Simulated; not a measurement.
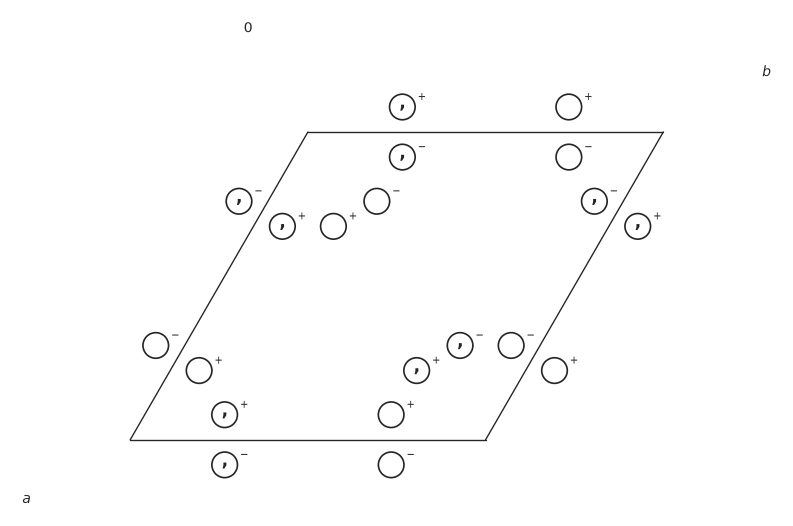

General positions of a space group, projected down c, computed from the operations of a computed or model structure of composition SnCl2, which need not be its known form.

A circle is a general position, a comma marks the mirror image, + and − with a fraction give the height (along the projection axis: ½+ is ½ plus the coordinate, − is its negative), and a split circle stands for two positions above each other.

Give the Hermann–Mauguin symbol and number.

Answer. P-3m1, No. 164; primitive trigonal (hexagonal lattice), point group -3m, 12 general positions a cell.

Write the general positions (in any order).

Answer. x, y, z
−x, −y, −z
−y, x−y, z
y, −x+y, −z
−x+y, −x, z
x−y, x, −z
y, x, −z
−y, −x, z
x−y, −y, −z
−x+y, y, z
−x, −x+y, −z
x, x−y, z

Timing: the calculation behind this (3 atoms in its input) took 2.1 min (wall time) on one thread (processor not recorded). The program was a development build.
